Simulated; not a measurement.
Te₂Mo (space group R3m, No. 160): the input geometry of an electronic-structure calculation (not necessarily at equilibrium); the starting structure was generated, so it need not be a known form of this composition.

```
CELL_PARAMETERS angstrom
3.54682 0.00000 0.00000
-1.77341 3.07163 0.00000
0.00000 0.00000 21.31241
ATOMIC_POSITIONS crystal
Mo 0.00000 0.00000 0.00004
Te 0.33333 0.66667 0.24924
Te 0.66667 0.33333 0.08405
Mo 0.66667 0.33333 0.33337
Te 0.00000 0.00000 0.58258
Te 0.33333 0.66667 0.41739
Mo 0.33333 0.66667 0.66670
Te 0.66667 0.33333 0.91591
Te 0.00000 0.00000 0.75072
```

Describe the stacking along c, with columns A (0, 0), B (1/3, 2/3), C (2/3, 1/3) of the hexagonal mesh.

Mo(A) – Te(C) – Te(B) – Mo(C) – Te(B) – Te(A) – Mo(B) – Te(A) – Te(C) (nine layers in 21.31 Å).

Te layers alone: CBBAAC, a sequence in which some neighbouring layers lie directly above each other.

Mo: three trigonal-prismatic sites, counted in one hexagonal cell. Three of the six gaps between Te layers are empty, 3.52 Å wide.

Polytype symbol 3R, the symbol of a layered MX2 polytype (number of slabs in the repeat and lattice).

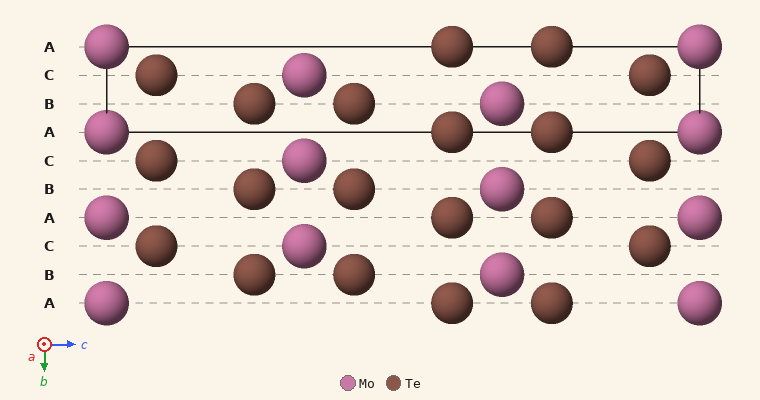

Projection along an edge of the hexagonal mesh, stacking direction c to the right. The dashed lines mark the three columns A (0, 0), B (1/3, 2/3) and C (2/3, 1/3). The sequence starts with the first layer at or above the cell's origin.

Time and hardware: the PBEsol single point behind this (3 atoms in its input) took 4.4 s on 4 threads (processor not recorded). Command: `dft run input.yaml --threads 4 --pin off --max-ram 3686MiB --backend cpu --events-out ev --progress --plain --runs-dir out`. The program was a development build.
